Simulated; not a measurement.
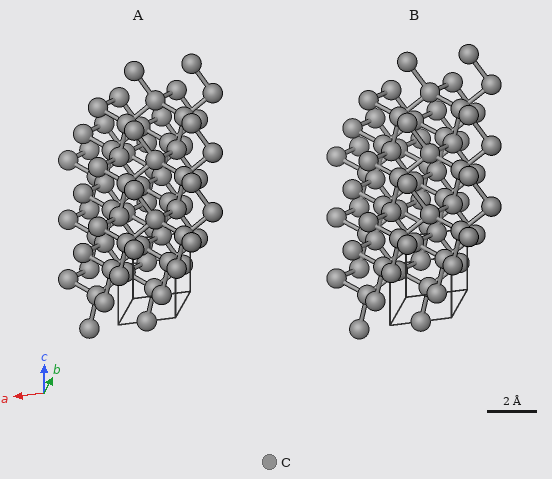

Two geometries of solid C (a generated structure, set up in P6_222) (coarse preliminary run), drawn at one scale. One is the start of a relaxation, the other its converged end. Style: ball-and-stick. Shown: the cell of the calculation, repeated 2 × 3 × 3 with one cell outlined, from a free direction.

Method: DFT PBE, scalar-relativistic, plane waves, PAW. Settings: plane-wave cutoff 420 eV; k-point mesh 9 × 9 × 6; occupations gaussian; smearing width 0.1 eV; no spin polarisation; cell and atoms relaxed; force threshold 0.04 eV/Å; at most 70 steps.

Q: Which geometry has the lower energy?

A: Structure B is the relaxed one. The energy falls by 239 meV per atom in 5 accepted moves (7 points after the start). All forces vanish by symmetry, so only the cell relaxes. Pressure: 94.38 GPa at the start and 0.11 GPa at the end. The SCF was repeated twice at an unchanged geometry on a basis and grid sized afresh for the cell, which shifted the energy by 11.3 meV per atom at most. The atoms keep their places relative to the cell (all moves are under 0.005 Å). Cell: a = b 2.433 → 2.605 Å (+7.1 %), c 2.734 → 2.800 Å (+2.4 %). Volume +17.4 %. Near-neighbour distances that change, for instance: C–C 1.520 → 1.602 Å. Among the angles between lasting bonds that change: C–C–C 106.3° → 108.8°. The space group stays P6_222 (No. 180). The run took 4.3 s on 1 thread of Intel(R) Xeon(R) Gold 6455B (Sapphire Rapids), with other jobs on the host, peak memory 0.31 GiB.
